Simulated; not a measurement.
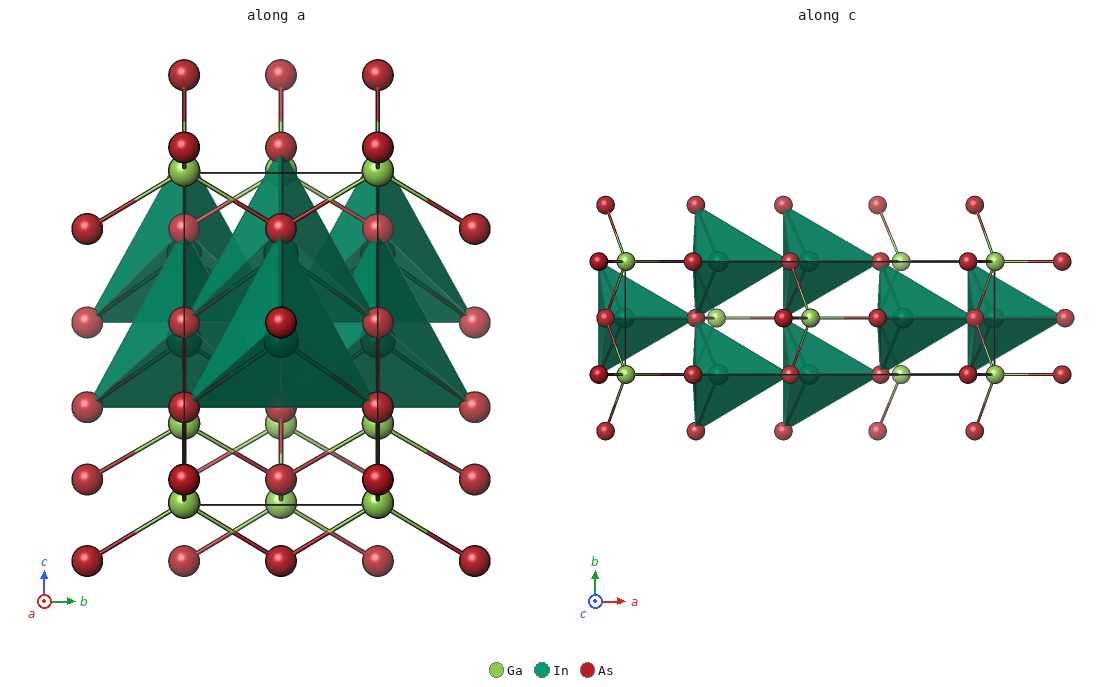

Polyhedral model, viewed along the a axis and along the c axis. The parallelepiped is the conventional unit cell. A few atoms beyond the faces are included.

InGaAs$_{2}$, space group Cm (No. 8), a = 13.78 Å, b = 4.16 Å, c = 7.23 Å, α = 90.00°, β = 99.85°, γ = 90.00°.

The numbers come from DFT, HSE06, plane waves, PAW, using a cutoff energy of 420 eV, k-points about 0.44 Å⁻¹ apart, Fermi-Dirac smearing of 0.02 eV, no spin polarisation.

Question: What is the band gap, if any?

Answer: A semiconductor at this level, with a gap of 0.71 eV, direct.

Question: What pressure does the cell stand under at this volume?

Answer: The computed pressure is 0.2 GPa (compressed: it would expand).

Origin of the cell: a structure type filled with these elements by a generator (whether the compound takes this form wasn't checked). Earlier steps of the study, as a rule a relaxation of our own, may have changed the cell and positions, so they can lie some per cent off the listed ones. It was run through an electronic-structure code as a DFT input.

Timing: the HSE06 single point behind this (8 atoms in its input) took 2.4 min on 4 threads of AMD EPYC 9R45 (Zen 5), with a peak memory of 4 GiB. Command: `dft run input.yaml --threads 4 --pin off --max-ram 6451MiB --backend cpu --events-out ev --progress --plain --runs-dir out`. The host was shared, and the program was a development build.
